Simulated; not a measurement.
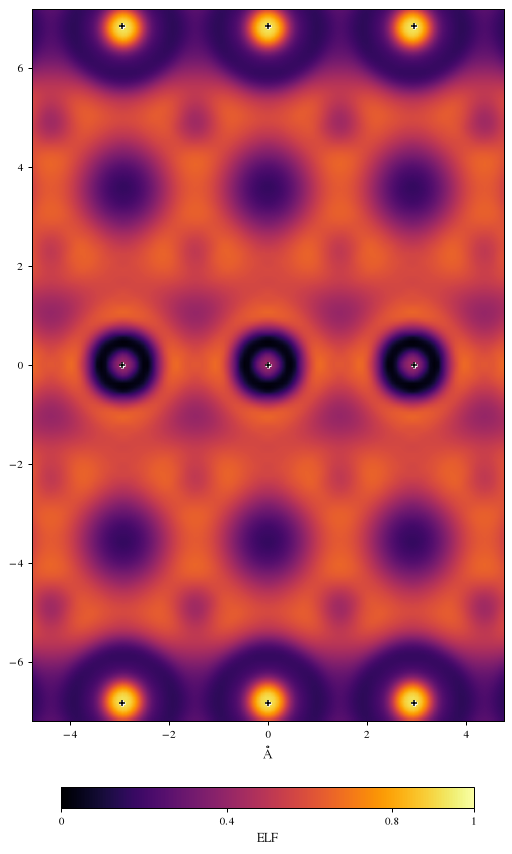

The electron localisation function on a plane through atoms (crosses mark nuclei in the plane).

Theory: DFT PBE, scalar-relativistic, plane waves, PAW.

Candidates:
A. Al₂InSb₃, a = 4.64 Å, b = 4.64 Å, c = 11.38 Å, α = 90.00°, β = 90.00°, γ = 120.00°. Space group P3m1; a structure generated by program, which may or may not match a known phase; changed on purpose from its base cell (volume × 1.10, shape and atoms relaxed); computed pressure about −3 GPa in this cell.
B. Al₅Cu, a = 2.95 Å, b = 2.95 Å, c = 13.69 Å, α = 90.00°, β = 90.00°, γ = 120.00°. Space group P-3m1; a structure generated by program, which may or may not match a known phase; changed on purpose from its base cell (volume × 1.10, shape and atoms relaxed); computed pressure about −6 GPa in this cell; computed without spin polarisation.
C. Al₅GaAs₆, a = 4.05 Å, b = 4.05 Å, c = 17.18 Å, α = 90.00°, β = 90.00°, γ = 90.00°. Space group P-4m2; a structure generated by program, which may or may not match a known phase.

Which candidate gave the map?

Candidate B: Al₅Cu on the (010) plane of the conventional cell, which holds Al and Cu. Al–Al (2.95 Å): the ELF peaks at about 0.65 between the atoms. Cu–Cu (2.95 Å): the ELF is about 0.25 at the midpoint; no shared electron pair shows on this line.

Wall time of the runs: PBE cell relaxation (12 atoms), 36 s on 4 threads of Intel Xeon Platinum 8259CL (Skylake/Cascade Lake); PBE fixed-volume relaxation (2 runs, 6 atoms), 21 to 61 s each on 4 threads of Arm Neoverse V2. Each time covers all that its run computed. The hosts were shared, and the program was a development build.
